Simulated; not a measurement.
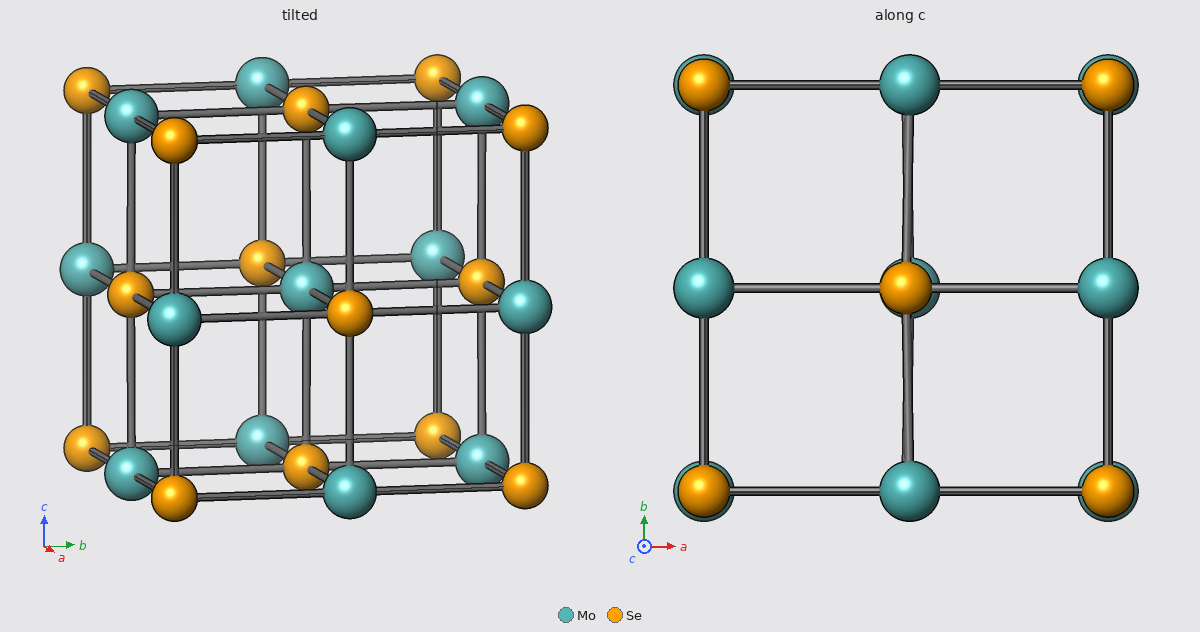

View slightly off an axis and along the c axis, drawn as a ball-and-stick model. The drawn cell (a repeat of the simulation cell) is drawn as a box. Cell: a = 5.34 Å, b = 5.37 Å, c = 5.37 Å, α = 90.00°, β = 90.00°, γ = 90.00°.

The structure was taken from a structure type filled with these elements by a generator (whether the compound takes this form wasn't checked). The cell was then strained or its atoms displaced on purpose. It was run through an electronic-structure code as a DFT input.

Q: What can be read from this drawing?

A: The material is MoSe. Strictly the space group is P4mm (No. 99, within 0.01 Å). It is a distorted form of a face-centred cubic structure, space group Fm-3m (No. 225) within 0.25 Å: rock salt (NaCl type). Cell content 4 Mo, 4 Se; Z = 4. Each Mo is bonded to six Se in an octahedral arrangement at about 2.6 to 2.7 Å. About every Se there are six Mo in an octahedral arrangement at about 2.6 to 2.7 Å. The bonds build a three-dimensional framework.

Theory: DFT PBE, scalar-relativistic, plane waves, PAW. Numerical settings: a kinetic-energy cutoff of 420 eV, k-points about 0.28 Å⁻¹ apart, Gaussian smearing of 0.05 eV, collinear spins.

Q: Which atoms carry magnetic moments in this run, and how do they order?

A: The state reached is antiferromagnetic. Sizes: Mo 2.0 μB; net moment 0.0 μB in the run's cell of 4 atoms.

Q: Is it conducting or gapped at this level?

A: No gap: in this calculation bands cross the Fermi level.

Q: Is this the relaxed geometry?

A: No. The largest force is 0.25 eV/Å, on Se. The pressure is 0.0 GPa, close to zero.

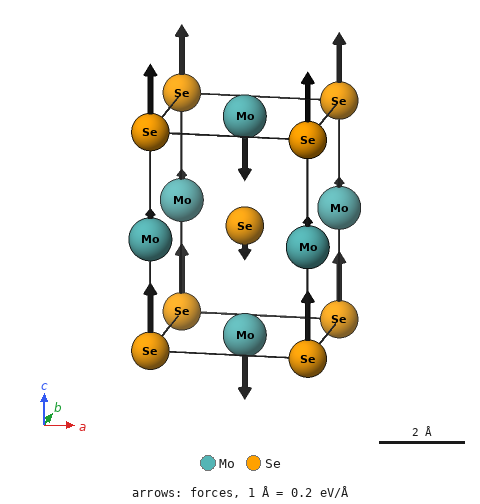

The forces as arrows. The run's cell of 4 atoms is drawn in a reduced setting, so axes and origin can differ from the first picture.

Timing: the PBE single point behind this (4 atoms in its input) took 40 s (wall time) on 2 threads of Arm Neoverse V1, with a peak memory of 0.68 GiB. The command was `dft run input.yaml --threads 2 --pin off --max-ram 2662MiB --backend cpu --events-out ev --progress --plain --runs-dir out`. The host was shared, so the time is rough. The program was a development build.
